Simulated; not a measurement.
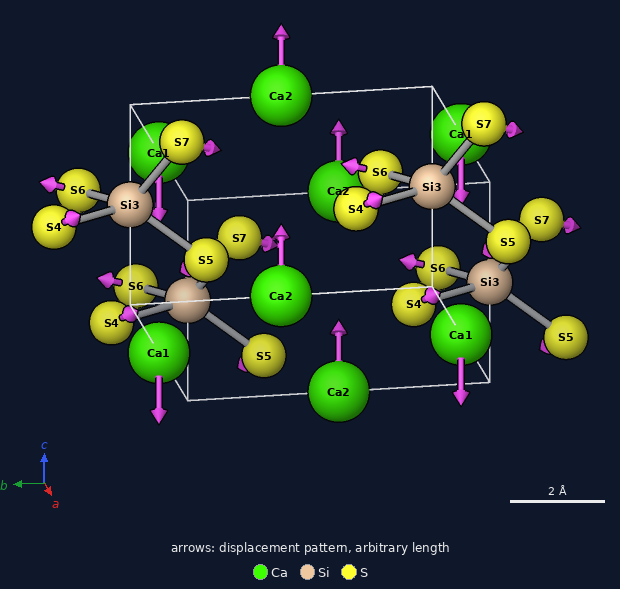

The lowest optical mode of a crystal of Ca2SiS4 (a generated structure), space group P-42m (No. 111), at the zone centre. The pink arrows are the displacements of the atoms (eigenvector over the root of the mass), of arbitrary overall length and sign. A ball-and-stick model of the cell of the calculation, seen from a free direction. Only the shorter bonds are drawn.

Theory: DFT PBE, scalar-relativistic, plane waves, PAW. Set-up: plane-wave cutoff 420 eV; k-point mesh 4 × 4 × 6; occupations fixed; no spin polarisation.

Frequencies are those without the non-analytic (LO–TO) term.

Q: Is this crystal at a minimum with respect to the drawn distortion?

A: No. This is the A₂ mode at 88i cm⁻¹, the lowest optical level, silent by symmetry (neither infrared- nor Raman-active). The Si atoms stay at rest; atoms of one kind move against one another, with no net shift of any sublattice; the Ca–S, S–Si bond lengths don't change to first order, so for these it is a bending, tilting or sliding motion; the kinetic energy is shared as Ca 65 %, S 35 %. The frequency is imaginary, so the structure is unstable against this distortion. Freezing in the drawn pattern lowers the space group from P-42m to P-4 (No. 81).

Timing: the PBE phonon run behind this took 16 min of wall time on one thread of Intel Xeon at 2.5 GHz (Skylake/Cascade Lake), with a peak memory of 1.6 GiB. The command was `dft run input.yaml --threads 1 --pin off --max-ram 2560MiB --backend cpu --events-out ev --progress --plain --runs-dir out`. The host was shared, so the time is rough. The program was a development build.
